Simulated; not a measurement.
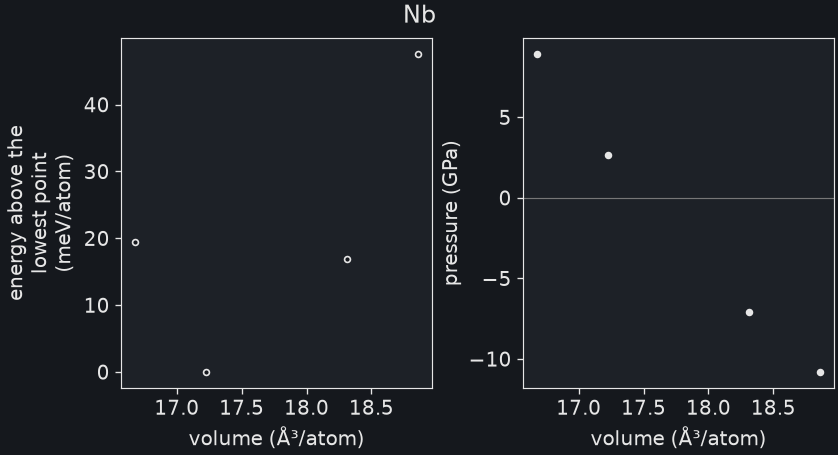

The figure shows the energy above the lowest point and pressure against volume for Nb, space group Im-3m (No. 229) (one of a set of cubic test structures, which need not be the stable phase).

Method: equation of state of a cubic crystal from periodic Kohn-Sham density functional theory without spin, third-order Birch-Murnaghan fit to the free energies; pressure corrected for the finite basis (development build). Level: HSE06.

structure type bcc; atoms in cell 1; space group number 229; lattice centring body-centred primitive; k mesh 6×6×6; occupation method Fermi–Dirac; occupation width 0.1 eV; wave cutoff 420 eV; datasets soft-1 PAW; density tolerance 1e-10 eV; bands 11; density cutoff ratio 4; search for lower states default; exchange singularity regularized.

The point at volume 17.77 Å³/atom is left out of the plot. What does the calculation give there?

```csv
volume (Å³/atom),energy above the lowest point (meV/atom),pressure (GPa)
17.77,0.2,-2.6
```

Caveats: coarse k-mesh, values are not converged in k.
